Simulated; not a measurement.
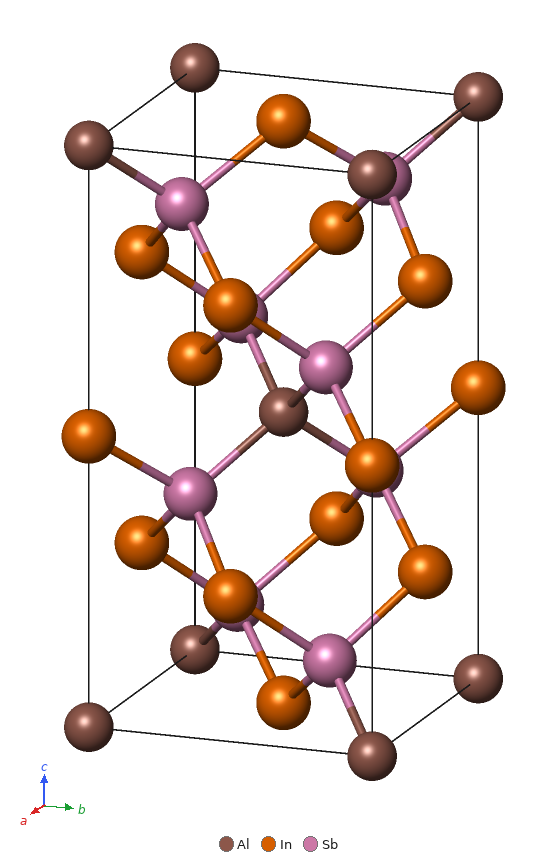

Ball-and-stick representation of a periodic structure, projected slightly off an axis. The lines enclose the conventional unit cell; boundary atoms appear with their images. Cell: a = 6.53 Å, b = 6.53 Å, c = 13.05 Å, α = 90.00°, β = 90.00°, γ = 90.00°.

The structure comes from a structure type filled with these elements by a generator (whether the compound takes this form wasn't checked). Earlier steps of the study may have refined or changed the cell and positions. The program was used for an electronic-structure calculation on it.

Describe the crystal.

The stoichiometry is AlIn$_{3}$Sb$_{4}$. Its lattice is body-centred tetragonal, its space group I-42m (No. 121). It has 16 atoms to the cell (2 Al, 6 In, 8 Sb). Each Al has four Sb in a tetrahedral arrangement at about 2.7 Å. Each In atom has four Sb in a tetrahedral arrangement at about 2.9 Å around it. The coordination shell of Sb holds three In and one Al in a distorted tetrahedral arrangement (about 2.9 Å to In, 2.7 Å to Al). The bonds build a three-dimensional framework.

Level of theory: DFT r2SCAN, scalar-relativistic, plane waves, PAW. Settings were E_cut = 500 eV, k-points about 0.17 Å⁻¹ apart, Gaussian smearing of 0.1 eV, no spin polarisation.

Classify it as metallic or gapped, with the value.

A semiconductor at this level, with a gap of 0.29 eV, direct.

Predict the Bader charges.

Al +1.73 e; In +0.54 e; Sb -0.84 e.

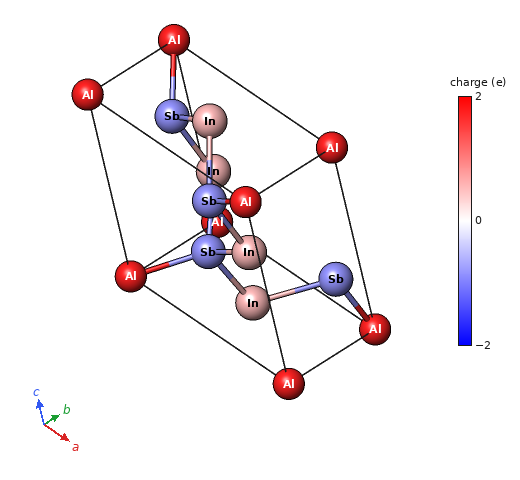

The atoms coloured by those charges. The run's cell of 8 atoms is drawn in a reduced setting, so axes and origin can differ from the first picture.

Is this the optimised geometry for these settings?

No. The largest force is 0.04 eV/Å, on Sb. The pressure is -1.4 GPa, so the cell would contract.

Run time: the r2SCAN single point behind this (8 atoms in its input) took 7 min on one thread of Intel Xeon 6975P-C (Granite Rapids), with a peak memory of 2.4 GiB. The command was `dft run input.yaml --threads 1 --pin off --max-ram 2560MiB --backend cpu --events-out ev --progress --plain --runs-dir out`. The host was shared with other jobs. The program was a development build.
